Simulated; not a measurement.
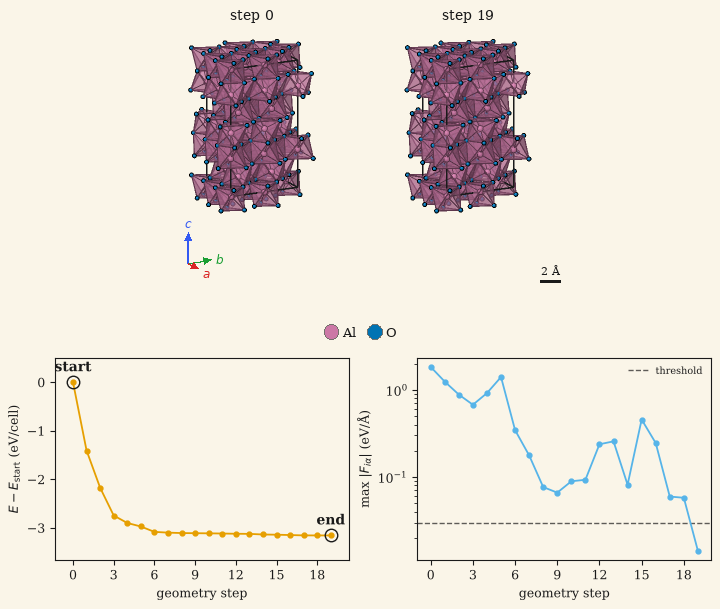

First and last geometry of a relaxation of a defect cell of composition Al₄₇O₇₃, with the history of the run. A polyhedral model of the cell of the calculation (origin shifted), seen slightly off an axis.

The calculation used DFT, PBEsol, PAW, plane waves. Set-up: plane-wave cutoff 420 eV; k-point mesh 1 × 1 × 1; mesh shifted by (0.25, 0.25, 0.25); collinear spin; atoms relaxed in a fixed cell; force threshold 0.03 eV/Å; at most 80 steps.

Read the history and describe the run.

Answer. It converged. The atom that moves furthest is an O atom (0.54 Å roughly along [−1 0 1]). By element the largest moves are O 0.54 Å, Al 0.16 Å. The lattice vectors keep their values. Among the contacts that change: O–O 1.885 → 1.325 Å, Al–O 2.000 → 2.180 Å, Al–O 1.859 → 2.021 Å, Al–O 2.012 → 2.140 Å. New near contacts form, among them: O–O (1.88 → 1.32 Å). Among the angles between lasting bonds that change: O–Al–O 77.9° → 91.2°, O–Al–O 161.9° → 174.9°, O–Al–O 85.8° → 97.9°. The energy falls by 3.155 eV per cell of the calculation in 19 geometry steps. The largest force component goes from 1.8 to 0.014 eV/Å. The run took 32 s on 1 × NVIDIA GB200 with 8 threads of Arm Neoverse-V2, peak memory 2 GiB.
